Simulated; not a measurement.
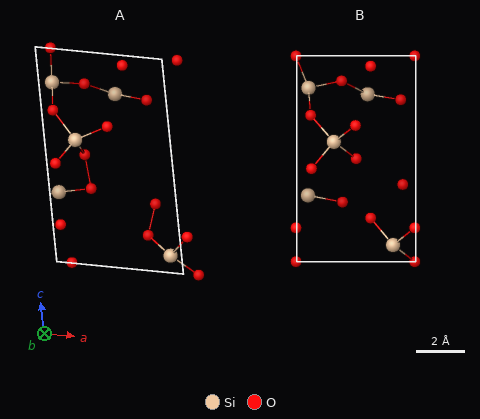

Two geometries of solid Si$_{5}$O$_{12}$ (a generated structure, set up in P1) (coarse preliminary run), drawn at one scale. One is the start of a relaxation, the other its converged end. The picture is a ball-and-stick view of the cell of the calculation (origin shifted), seen along the b axis.

Method: DFT PBE, scalar-relativistic, plane waves, PAW. Settings: plane-wave cutoff 420 eV; k-point mesh 3 × 3 × 2; occupations gaussian; smearing width 0.1 eV; mesh shifted by (0, 0, 0.5); no spin polarisation; cell and atoms relaxed; force threshold 0.04 eV/Å; at most 50 steps.

> Which geometry has the lower energy?

Structure A is the relaxed one. Case: 1 of 6 Si atoms taken out at random. After 23 accepted moves (28 points after the start) the energy has fallen by 274 meV per atom. Largest force component: 2.6 eV/Å at the start, 0.036 eV/Å at the end. The pressure goes from 2.24 to 0.04 GPa. The line search rejected the trial steps at points 10, 16 of the run, counted from 0. The SCF was repeated 3 times at an unchanged geometry on a basis and grid sized afresh for the cell, which shifted the energy by 6.6 meV per atom at most. The atom that moves furthest relative to the cell is an O atom (1.21 Å roughly along [−2 1 0]). Largest moves by element: O 1.21 Å, Si 0.57 Å. The drawn cell changes as follows: a 5.020 → 5.378 Å (+7.1 %), b 5.510 → 4.836 Å (−12.2 %), c 8.695 → 9.120 Å (+4.9 %), β 90.0° → 101.4°, γ 90.0° → 90.2°; the volume changes by −3.3 %. Among the contacts that change: O–Si 3.611 → 2.316 Å, O–O 2.696 → 1.465 Å, O–O 2.678 → 1.488 Å, O–Si 1.724 → 1.627 Å. New near contacts form, among them: O–O (2.68 → 1.49 Å), O–O (2.70 → 1.47 Å). Among the angles between lasting bonds that change: Si–O–Si 143.4° → 166.5°, Si–O–Si 148.4° → 133.1°, Si–O–Si 148.5° → 133.5°. The space group stays P1 (No. 1). Cost: 70 s on 4 threads of Intel(R) Xeon(R) 6975P-C (Granite Rapids), with other jobs on the host, peak memory 0.69 GiB.
